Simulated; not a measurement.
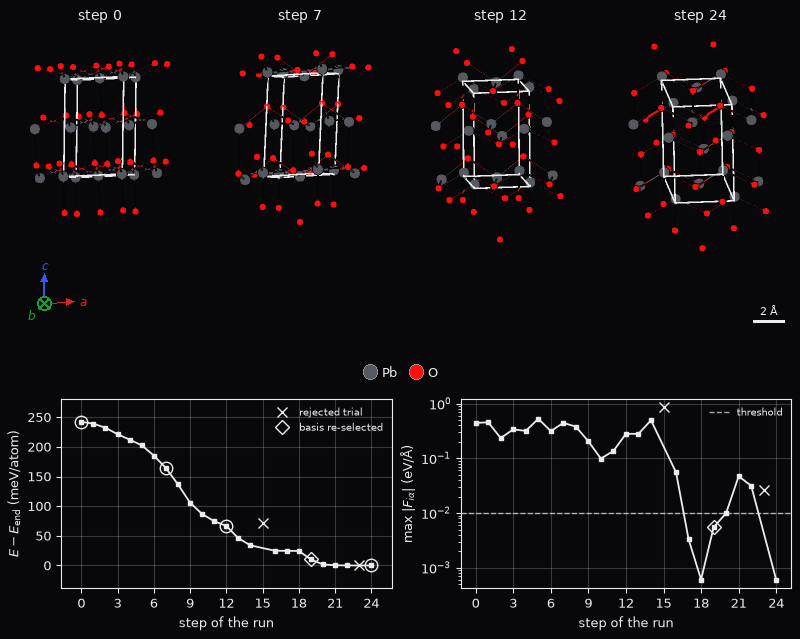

Frames of a relaxation of crystalline PbO (built on the zincblende type), marked on the history of the run. A ball-and-stick model of the cell of the calculation, reduced to other axes, seen from a free direction. Lengths and directions refer to the drawn axes.

Case: shaken.

Computed with DFT, PBEsol, plane waves, PAW. (plane-wave cutoff 420 eV; k-point mesh 6 × 6 × 6; occupations fermi dirac; smearing width 0.05 eV; no spin polarisation; cell and atoms relaxed; force threshold 0.01 eV/Å; at most 120 steps)

> Describe the path.

The run was cut off at its time limit before the program reported convergence, but its last step already meets the force threshold: the largest component is 0.0006 eV/Å against 0.01 eV/Å. The pressure is within 0.01 GPa of its target. Over 21 accepted moves (24 points after the start) the energy falls by 242 meV per atom. Largest force component: 0.44 eV/Å at the start, 0.0006 eV/Å at the end. The pressure goes from 1.12 to 0.01 GPa. The line search rejected the trial steps at points 15, 23 of the run, counted from 0. The SCF was repeated once at an unchanged geometry on a basis and grid sized afresh for the cell, which shifted the energy by 14.3 meV per atom at most. The largest moves relative to the cell, 1.37 Å, are those of O atoms. By element the largest moves are O 1.37 Å, Pb 0.54 Å. The volume changes by −8.9 %, with a 3.871 → 3.901 Å (+0.8 %), b 6.858 → 6.354 Å (−7.3 %), c 6.897 → 6.355 Å (−7.9 %), α 68.7° → 99.4°, β 89.2° → 90.0°, γ 89.3° → 90.0°. Among the contacts that change: O–Pb 4.712 → 2.338 Å, O–Pb 4.624 → 2.338 Å, O–Pb 2.352 → 4.260 Å, O–Pb 2.407 → 4.260 Å. New near contacts form: O–Pb (4.62 → 2.34 Å), O–Pb (4.70 → 2.34 Å), O–Pb (4.71 → 2.34 Å). Near contacts open: O–Pb (2.35 → 4.26 Å), O–Pb (2.41 → 4.26 Å), O–Pb (2.43 → 4.26 Å), O–Pb (2.45 → 4.26 Å). Among the angles between lasting bonds that change: O–Pb–O 111.6° → 75.3°, O–Pb–O 110.6° → 75.3°, O–Pb–O 110.3° → 75.3°. The space group (tolerance 0.01 Å) goes from P1 (No. 1) to Pmmn (No. 59). Energy changes below include the shifts from bases selected anew. From step 0 to 7: an O atom moves most (0.65 Å), volume −2.4 %, energy −78.0 meV per atom. From step 7 to 12: O atoms move most (0.86 Å), volume −8.7 %, energy −97.6 meV per atom. From step 12 to 24: an O atom moves most (0.35 Å), volume +2.3 %, energy −66.6 meV per atom.

| step | E − E(0), meV/atom | largest force component, eV/Å | pressure, GPa | volume, Å³/atom | note |
| --- | --- | --- | --- | --- | --- |
| 0 | 0.00 | 0.4450 | 1.12 | 21.320 |  |
| 1 | -3.22 | 0.4562 | -0.56 | 21.767 |  |
| 2 | -10.08 | 0.2352 | -0.48 | 21.644 |  |
| 3 | -20.96 | 0.3395 | -1.22 | 21.274 |  |
| 4 | -30.12 | 0.3176 | -0.87 | 21.014 |  |
| 5 | -39.65 | 0.5290 | 0.49 | 20.406 |  |
| 6 | -56.90 | 0.3149 | -0.83 | 20.740 |  |
| 7 | -78.00 | 0.4461 | -1.64 | 20.805 |  |
| 8 | -105.50 | 0.3805 | -1.64 | 20.668 |  |
| 9 | -136.44 | 0.2047 | -0.76 | 20.319 |  |
| 10 | -155.52 | 0.0991 | -0.28 | 20.029 |  |
| 11 | -167.65 | 0.1368 | -0.45 | 19.659 |  |
| 12 | -175.61 | 0.2807 | -1.07 | 18.986 |  |
| 13 | -196.35 | 0.2808 | -0.43 | 18.593 |  |
| 14 | -208.32 | 0.4979 | -1.31 | 18.356 |  |
| 15 | -170.39 | 0.8541 | 6.57 | 17.887 | rejected |
| 16 | -217.35 | 0.0555 | -0.39 | 18.549 |  |
| 17 | -217.65 | 0.0033 | -0.01 | 18.501 |  |
| 18 | -217.68 | 0.0006 | -0.02 | 18.494 |  |
| 19 | -232.01 | 0.0055 | 0.80 | 18.494 | same geometry, new basis |
| 20 | -240.58 | 0.0100 | 0.38 | 18.982 |  |
| 21 | -241.80 | 0.0471 | 0.01 | 19.545 |  |
| 22 | -242.23 | 0.0316 | -0.05 | 19.418 |  |
| 23 | -242.24 | 0.0262 | 0.01 | 19.414 | rejected |
| 24 | -242.23 | 0.0006 | 0.01 | 19.427 |  |

Timing: the PBEsol relaxation behind this (8 atoms in its input) was stopped at its time limit after 25 min of wall time on 2 threads of Intel Xeon Platinum 8259CL (Skylake/Cascade Lake), with a peak memory of 1.2 GiB. The command was `dft run input.yaml --threads 2 --pin off --max-ram 2211MiB --backend cpu --events-out ev --progress --plain --runs-dir out`. The host was shared, and the program was a development build.
